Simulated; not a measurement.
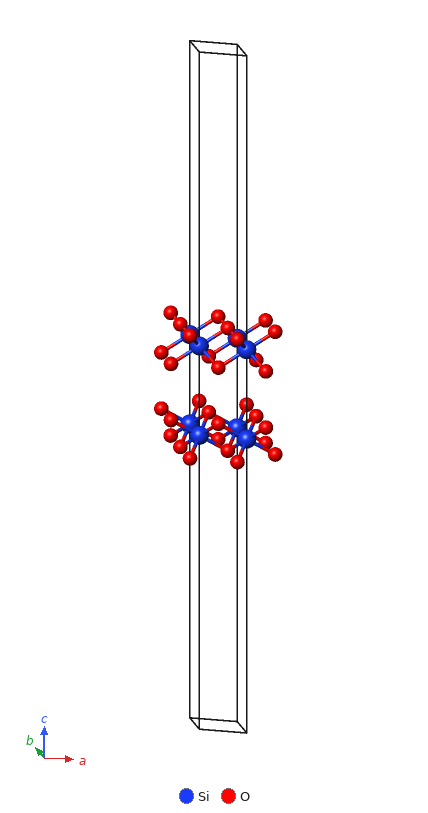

The crystal in a ball-and-stick representation, seen from the side at a slight tilt. The lines enclose the simulation cell; boundary atoms appear with their images. Atoms of adjacent cells appear where they bond to atoms in the box.

SiO2, a = 2.69 Å, b = 2.69 Å, c = 37.32 Å, α = 90.00°, β = 90.00°, γ = 120.00°.

The calculation used an electronic-structure code, DFT PBE+D3(BJ), scalar-relativistic, plane waves, PAW, with an energy cutoff of 420 eV, k-point mesh 12×12×1, Gaussian smearing of 0.02 eV, no spin polarisation.

> What does the calculation say: metal or gapped?

An insulator at this level, with a gap of 6.47 eV on the k-mesh (the true edges may lie between mesh points, so the gap can be somewhat smaller).

The cell started as a structure type filled with these elements by a generator (whether the compound takes this form wasn't checked). The structure drawn was relaxed with DFT PBE+D3(BJ), scalar-relativistic, plane waves, PAW.

The PBE+D3(BJ) cell relaxation behind this (6 atoms in its input) took 82 s of wall time on one thread of Intel Xeon Platinum 8259CL (Skylake/Cascade Lake), with a peak memory of 0.54 GiB. The host was shared, so the time is rough. The program was a development build.
